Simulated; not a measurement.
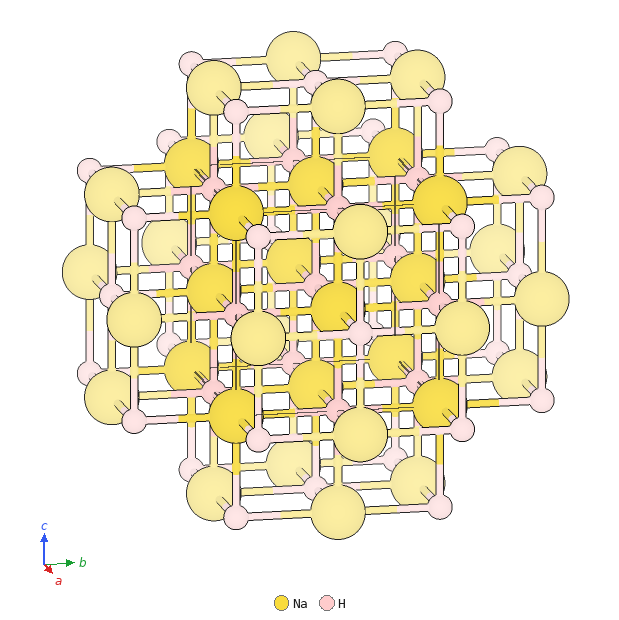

Ball-and-stick representation of a periodic structure, projected slightly off an axis. The parallelepiped is the conventional unit cell. Bonded atoms from the next cells complete the picture, in fainter colours.

### Determine the stoichiometry.

NaH. The cell holds 4 Na, 4 H, counting shared atoms by their share.

### Lattice type?

Face-centred cubic.

### Space group?

Fm-3m (No. 225), with Na on 4a and H on 4b.

### To which atoms is each H bonded?

Six Na in an octahedral arrangement.

The cell started as a structure as deposited in the Crystallography Open Database. Earlier steps of the study may have refined or changed the cell and positions. It went into a calculation with the program.

Timing: the run behind this (16 atoms in its input) took 20 s (wall time) on one thread of Arm Neoverse V2. The host was shared, and the program was a development build.
